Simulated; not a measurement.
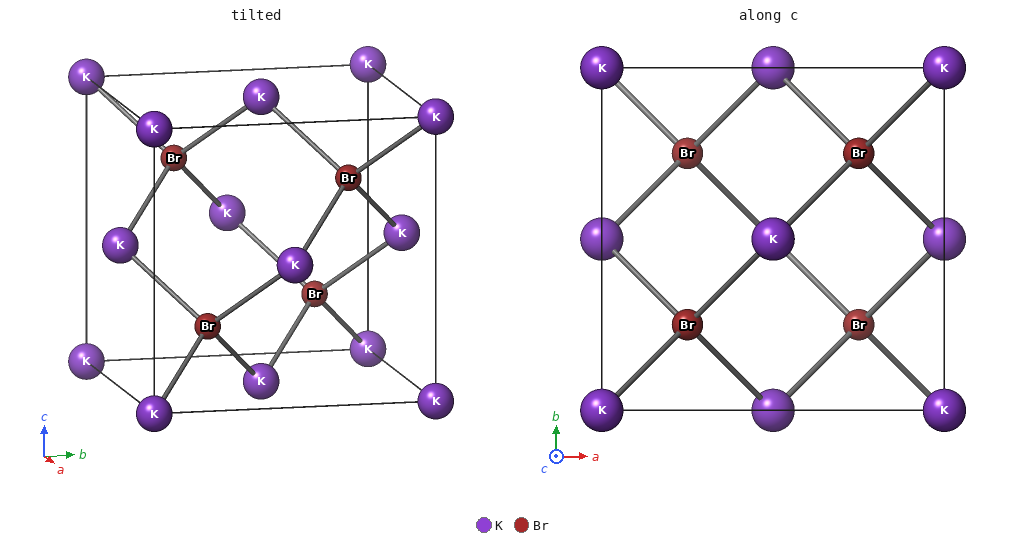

This ball-and-stick model is shown slightly off an axis and along the c axis. Lines trace the edges of the conventional unit cell.

KBr, zinc blende (sphalerite type), space group F-43m (No. 216), a = 7.672 Å, b = 7.672 Å, c = 7.672 Å, α = 90.00°, β = 90.00°, γ = 90.00°. Starting structure: a structure type filled with these elements by a generator (whether the compound takes this form wasn't checked). The cell was then strained or its atoms displaced on purpose. It was run through an electronic-structure code as a DFT input.

This one geometry was computed with an electronic-structure code (DFT, plane waves, PAW) at three levels of theory: r2SCAN, HSE06 and PBE. It was relaxed with r2SCAN and then strained.

Question: How does the band gap change with the level of theory?

Answer: PBE: a gap of 4.08 eV, indirect, though the smallest direct gap is only 6 meV larger; r2SCAN: a gap of 4.67 eV, indirect, though the smallest direct gap is only 6 meV larger; HSE06: a gap of 5.17 eV, indirect, though the smallest direct gap is only 5 meV larger.

Question: Collect the results in a table.

Answer:
| level | cutoff (eV) | k-mesh of the run's cell | gap (eV) | pressure (GPa) |
| --- | --- | --- | --- | --- |
| r2SCAN | 500 | 6×6×6 | 4.67 | -0.9 |
| HSE06 | 420 | 4×4×4 | 5.17 | -0.8 |
| PBE | 420 | 6×6×6 | 4.08 | -0.7 |

Gaps are taken on the k-mesh, the band path or extra points of each run.

Wall-clock times with 2 atoms in the input: PBE single point, 2.1 s; r2SCAN single point, 5.9 s; HSE06 single point, 55 s. They ran on 4 threads of Intel Xeon at 2.5 GHz (Skylake/Cascade Lake). Launch command: `dft run input.yaml --threads 4 --pin off --max-ram 4608MiB --backend cpu --events-out ev --progress --plain --runs-dir out`. Each time covers all that its run computed. The hosts were shared, and the program was a development build.
